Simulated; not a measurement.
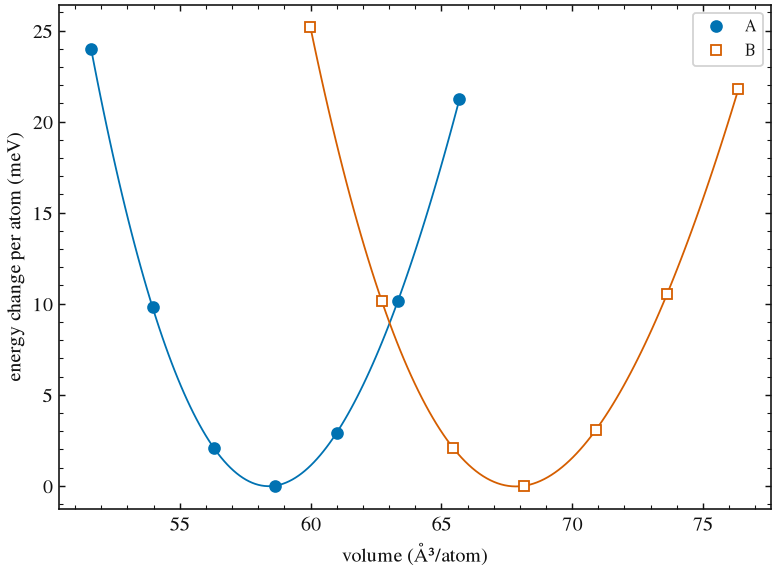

The figure compares two calculations of the energy against volume, each curve from its own zero. The first is for Ba, space group P6/mmm (No. 191).

The cell holds 3 atoms.

Method: plane-wave DFT, scalar-relativistic PAW made under PBE with cores redone for the functional, no dispersion; the given relaxed cell is scaled uniformly, energy at zero smearing counts from the unscaled cell, pressure at the given Fermi-Dirac smearing is positive in compression. Level: PBEsol, no spin polarisation.

wave cutoff 420 eV; smearing width 0.1 eV; k mesh 7×7×10.

In the second, the level changes from PBEsol to revPBE, each curve being scaled from that level's own relaxed cell. The second calculation uses k mesh 6×6×8.

Q: Which of A and B is the second calculation, and what did the change do?

A: B. The equilibrium volume rises from 58.40 to 67.85 Å³/atom (+16 %) and the bulk modulus falls from 8.6 to 7.6 GPa (−12 %).

V0 and the bulk modulus come from third-order Birch–Murnaghan fits.

Wall time of the runs with 3 atoms in the input: revPBE equation of state (7 runs), 4.9 to 7.8 s each; PBEsol equation of state (7 runs), 4.6 to 11 s each. They ran on 2 threads (processor not recorded). The times give a sense of scale, and aren't a controlled comparison. The program was a development build.
